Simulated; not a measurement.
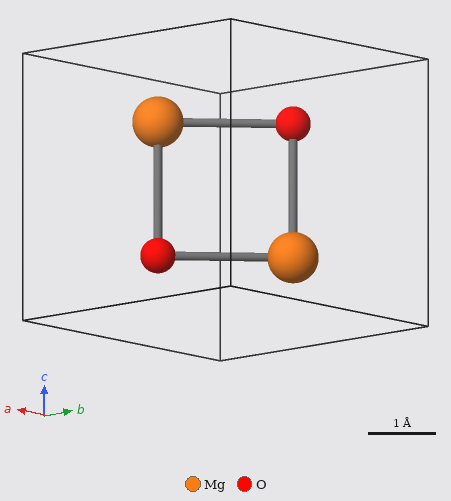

Normal modes of a crystal of MgO (a generated structure), space group P6₃/mmc (No. 194), at the zone centre. Style: ball-and-stick. Shown: the cell of the calculation, from a free direction.

Level of theory: DFT PBE, scalar-relativistic, plane waves, PAW.

Input
```yaml
crystal:
  lattice:
    - [3.5206448296, 0.0, 0.0]
    - [-1.7603224148, 3.0489678602, 0.0]
    - [0.0, 0.0, 4.2383658323]
  atoms:
    - { symbol: Mg, position: [0.6666666667, 0.3333333333, 0.75] }
    - { symbol: Mg, position: [0.3333333333, 0.6666666667, 0.25] }
    - { symbol: O, position: [0.6666666667, 0.3333333333, 0.25] }
    - { symbol: O, position: [0.3333333333, 0.6666666667, 0.75] }
basis:
  ecutwfc: 420
kpoints:
  mp_grid: { grid: [10, 10, 6] }
hamiltonian:
  xc: pbe
scf:
  occupations: { method: fixed }
output:
  eigenvalues: true
phonons:
  method: dfpt
  dielectric: true
  rigid_motions: translations
  eigenvectors: true
  qmesh: [2, 2, 2]
  temperatures: { t_max: 1000, t_step: 100 }
  qpath:
    path:
      - [[0.0, 0.0, 0.0], [0.5, 0.0, 0.0], [0.33333333, 0.33333333, 0.0], [0.0, 0.0, 0.0], [0.0, 0.0, 0.5], [0.5, 0.0, 0.5], [0.33333333, 0.33333333, 0.5], [0.0, 0.0, 0.5]]
      - [[0.5, 0.0, 0.5], [0.5, 0.0, 0.0]]
      - [[0.33333333, 0.33333333, 0.5], [0.33333333, 0.33333333, 0.0]]
    npoints: 8
```

Run as
```bash
dft run input.yaml --threads 1 --pin off --max-ram 2048MiB --backend cpu --events-out ev --progress --plain --runs-dir out
```

Frequencies are those without the non-analytic (LO–TO) term.

### List the optical modes.

The calculation's cell holds 4 atoms, so there are 9 optical modes, in 6 levels. The optical modes span 2E₂g + A₂u + 2B₁g + E₁u. No level is unstable.

```csv
level,symmetry,frequency (cm⁻¹),activity
1,E₂g,286,Raman-active
2,A₂u,345,infrared-active
3,B₁g,392,silent
4,E₁u,477,infrared-active
5,E₂g,485,Raman-active
6,B₁g,521,silent
```

The modes drawn as arrows (one member of each degenerate set):

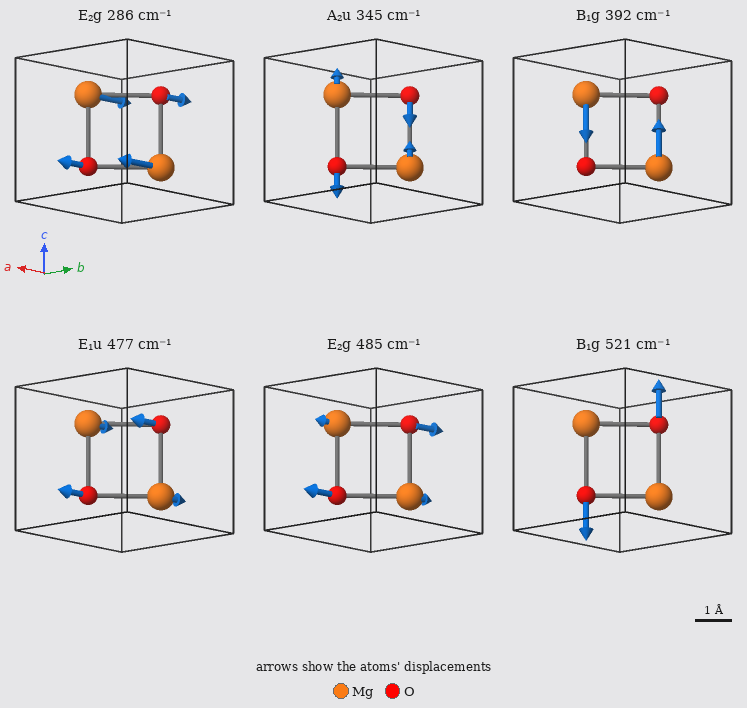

Timing: the PBE phonon run behind this needed 5.5 min of wall time on one thread of Intel Xeon Platinum 8488C (Sapphire Rapids), with a peak memory of 0.95 GiB. The host was shared, and the program was a development build.
